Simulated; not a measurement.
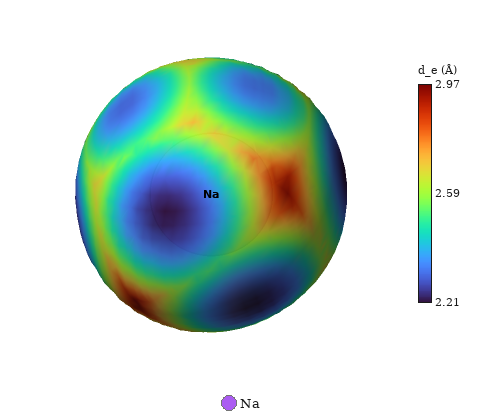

Hirshfeld surface computed for one Na atom in Na, coloured by d_e.

The surface is where the fragment's share of the procrystal density (the sum of the densities of spherically averaged neutral Hartree-Fock atoms) equals one half. d_i and d_e are the distances from the surface to the nearest nucleus inside and outside.

The cell is taken from the geometry relaxed with the program, DFT, PBE, plane waves (420 eV) with PAW, scalar-relativistic; the starting structure was generated, so it need not be a known form of this composition.

```xyz
4
Lattice="3.6400 0.0000 0.0000 0.0000 12.4802 0.0000 -1.7948 0.0000 3.2726" Properties=species:S:1:pos:R:3 pbc="T T T"
Na    0.4739   10.9181    2.4545
Na   -0.4487    7.8022    0.8182
Na   -1.3461    4.6780    2.4545
Na    1.3713    1.5621    0.8182
```

What is the shortest distance from the fragment to an atom outside it?

Na–Na, 3.64 Å.

How is the surface shared among contacts (nearest atom inside ··· nearest atom outside)?

Na···Na 100 %. The surface faces 10 neighbours with more than 2 % of its area each: 10 Na.

Give the size and shape of the surface.

It encloses about 12.4 Å³, has an area of about 26 Å² and a globularity of 0.99 (1 for a sphere).

Time and hardware: the PBE relaxation behind this (2 atoms in its input) took 3.7 min of wall time on one thread of Intel Xeon Platinum 8259CL (Skylake/Cascade Lake). The command was `dft run input.yaml --threads 1 --pin off --max-ram 3584MiB --backend cpu --events-out ev --progress --plain --runs-dir out`. The host was shared with other jobs. The program was a development build.
